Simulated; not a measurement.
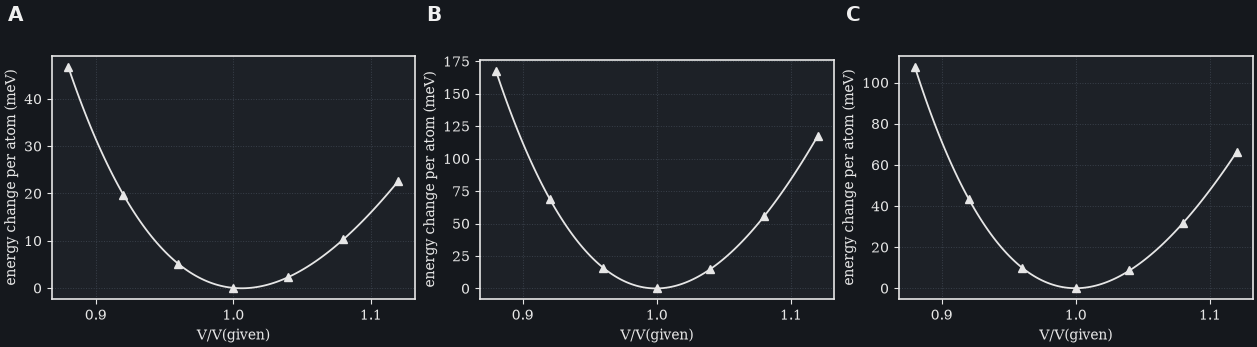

Each panel shows the energy change per atom against V/V(given) for one of these solids: Cd, Fd-3m (No. 227), 34.4 Å³/atom; Cu, Im-3m (No. 229), 11.5 Å³/atom; Nb, P6/mmm (No. 191), 18.4 Å³/atom.

How it was computed, with an electronic-structure code: plane-wave DFT, scalar-relativistic PAW made under PBE with cores redone for the functional, no dispersion; the given relaxed cell is scaled uniformly, energy at zero smearing counts from the unscaled cell, pressure at the given Fermi-Dirac smearing is positive in compression. Level: r2SCAN, no spin polarisation.

Question: Match the panels to the solids.

Answer: A is Cd (energy change per atom from 0.00 meV to 46.72 meV, V0 34.65 Å³/atom, B0 20.6 GPa); B is Nb (energy change per atom from 0 meV to 168 meV, V0 18.37 Å³/atom, B0 168 GPa); C is Cu (energy change per atom from 0 meV to 108 meV, V0 11.47 Å³/atom, B0 161 GPa).

Cost: 21 timed runs behind this (r2SCAN equation of state) took 4.6 to 24 s of wall time each (median 15 s), on one thread of Intel Xeon Platinum 8259CL (Skylake/Cascade Lake). The hosts were shared, so the times are rough. The program was a development build.
